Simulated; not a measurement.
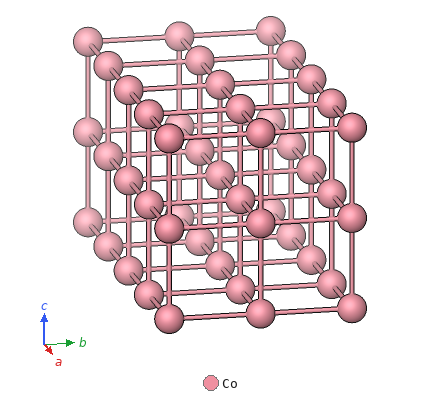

The structure; the drawing may span several cells.

Given this structure, coordinates from a relaxation with the program, DFT, PBEsol, plane waves (420 eV) with PAW, scalar-relativistic; the starting structure was generated, so it need not be a known form of this composition, written in its standard cell:

```yaml
crystal:
  lattice:
    - [2.24984, 0.00000, 0.00000]
    - [0.00000, 2.24984, 0.00000]
    - [0.00000, 0.00000, 2.24984]
  atoms:
    - { symbol: Co, position: [0.00000, 0.00000, 0.00000] }
```

### What does the kinematic electron diffraction pattern along [111] look like at 200 kV (B = 1 Å²)?

The spots form a hexagonal net with both shortest vectors at d = 1.59 Å, 60.0° apart. They are -1 1 0 and -1 0 1. The pattern has symmetry 6mm. No reflection of this zone is absent.

Strongest reflections with d > 0.80 Å, one of each family (|F|² from tabulated Gaussian fits of the electron scattering factors, times a small damping for the curvature of the Ewald sphere):

```
    hkl  d (Å)  I (strongest = 100)
 1 0 -1  1.591                  100
2 -1 -1  0.918                   19
```

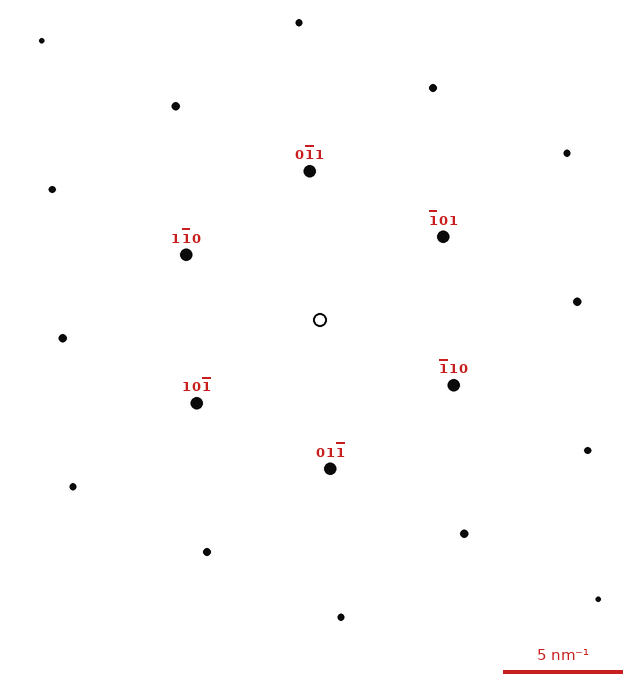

Calculated pattern, seen from the source side with [111] pointing towards the source.

Cost: the PBEsol relaxation behind this took 4.1 s of wall time on 2 threads (processor not recorded). The program was a development build.
